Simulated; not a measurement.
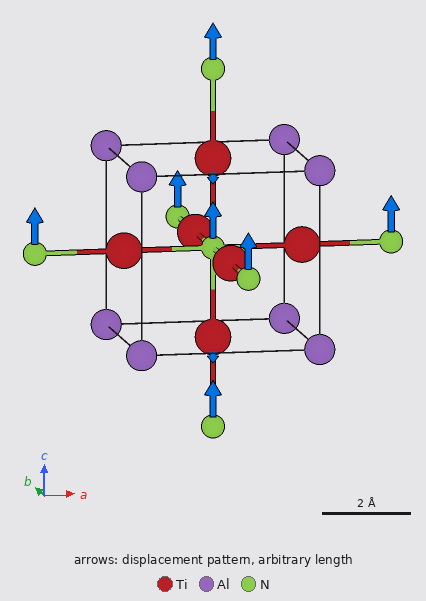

One vibrational mode of solid Ti₃AlN (a generated structure) at the zone centre. The blue arrows are the displacements of the atoms (eigenvector over the root of the mass), of arbitrary overall length and sign. A ball-and-stick model of the cell of the calculation, seen slightly off an axis. Only the shorter bonds are drawn.

Level of theory: DFT PBE, scalar-relativistic, plane waves, PAW.

The input:
```yaml
crystal:
  lattice:
    - [4.1308890282, 0.0, 0.0]
    - [0.0, 4.1308890282, 0.0]
    - [0.0, 0.0, 4.1308890282]
  atoms:
    - { symbol: Ti, position: [0.0, 0.5, 0.5] }
    - { symbol: Ti, position: [0.5, 0.5, 0.0] }
    - { symbol: Ti, position: [0.5, 0.0, 0.5] }
    - { symbol: Al, position: [0.0, 0.0, 0.0] }
    - { symbol: "N", position: [0.5, 0.5, 0.5] }
basis:
  ecutwfc: 420
kpoints:
  mp_grid: { grid: [10, 10, 10] }
hamiltonian:
  xc: pbe
scf:
  occupations: { method: fermi_dirac, width: 0.15 }
output:
  eigenvalues: true
phonons:
  method: dfpt
  eigenvectors: true
  qmesh: [2, 2, 2]
  temperatures: { t_max: 1000, t_step: 100 }
  qpath:
    path:
      - [[0.0, 0.0, 0.0], [0.0, 0.5, 0.0], [0.5, 0.5, 0.0], [0.0, 0.0, 0.0], [0.5, 0.5, 0.5], [0.0, 0.5, 0.0]]
      - [[0.5, 0.5, 0.5], [0.5, 0.5, 0.0]]
    npoints: 8
```

Run as
```bash
dft run input.yaml --threads 1 --pin off --max-ram 2560MiB --backend cpu --events-out ev --progress --plain --runs-dir out
```

The frequencies depend somewhat on the k-mesh and the smearing.

Question: Describe the mode and give its frequency.

Answer: This is the T₁u mode (triply degenerate; one member of the set is drawn) at 18.8 THz, the highest optical level, infrared-active by symmetry. All motion is along c; it stretches short N–Ti bonds (2.07 Å); the kinetic energy is shared as N 72 %, Ti 27 %, Al 1 %. In this calculation the crystal has no gap, so free carriers would screen its infrared response.

Cost: the PBE phonon run behind this took 9.2 min of wall time on one thread of Intel Xeon 6975P-C (Granite Rapids), with a peak memory of 1.4 GiB. The host was shared, and the program was a development build.
